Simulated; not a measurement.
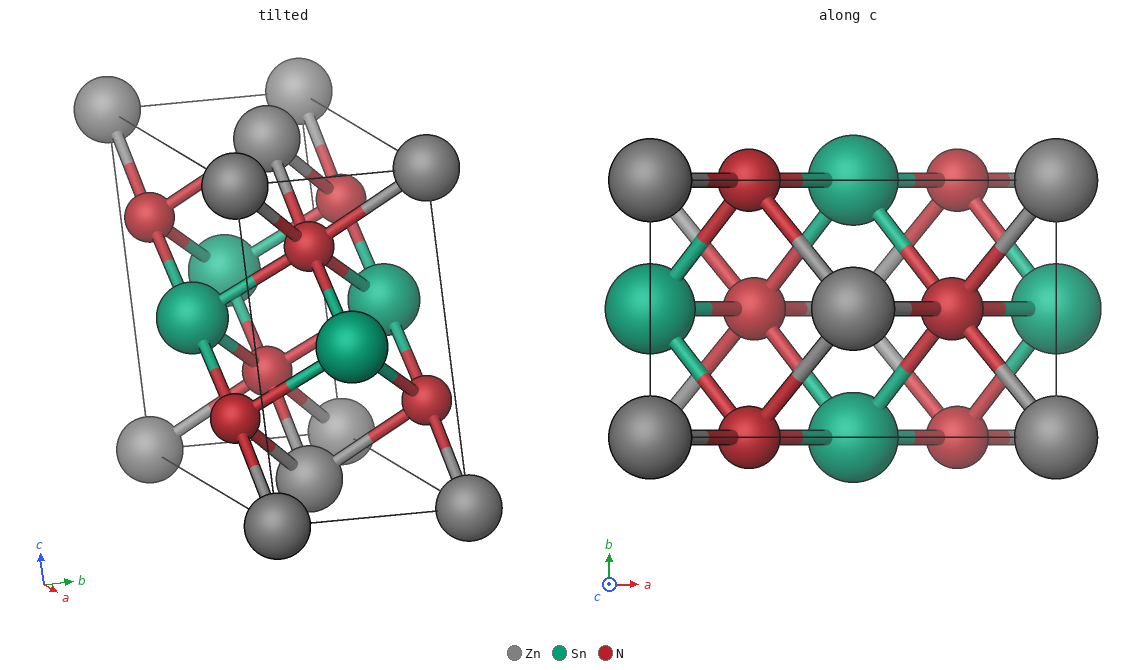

A ball-and-stick rendering, viewed slightly off an axis and along the c axis. The frame is the conventional unit cell; atoms at its boundary are shown with their periodic copies.

ZnSnN2, space group C2/m (No. 12), a = 5.486 Å, b = 3.276 Å, c = 5.465 Å, α = 90.00°, β = 109.55°, γ = 90.00°. The cell started as a structure type filled with these elements by a generator (whether the compound takes this form wasn't checked). The cell was then strained or its atoms displaced on purpose. It was the input of a calculation with the program.

This one geometry was computed with an electronic-structure code (DFT, plane waves, PAW) at three levels of theory: PBE, r2SCAN and HSE06. It was relaxed with r2SCAN and then strained.

> Which level gives the highest pressure at this volume, and what does that say about its equilibrium volume?

Highest: PBE (0.3 GPa), which points to the largest equilibrium volume. Lowest, with the smallest volume: HSE06 (-7.7 GPa). Levels within 0.5 GPa of each other can't be told apart.

> How does the band gap change with the level of theory?

PBE: a gap of 0.38 eV, indirect; r2SCAN: a gap of 0.81 eV, indirect; HSE06: a gap of 1.51 eV, indirect.

> Collect the results in a table.

| level | cutoff (eV) | k-mesh of the run's cell | gap (eV) | pressure (GPa) |
| --- | --- | --- | --- | --- |
| PBE | 420 | 10×10×10 | 0.38 | 0.3 |
| r2SCAN | 500 | 10×10×10 | 0.81 | -6.1 |
| HSE06 | 420 | 6×6×6 | 1.51 | -7.7 |

Gaps are taken on the k-mesh, the band path or extra points of each run.

Wall time of the runs with 4 atoms in the input: PBE single point, 6 s; r2SCAN single point, 14 s; HSE06 single point, 1.9 min. They ran on 4 threads (processor not recorded). Each time covers all that its run computed. The program was a development build.
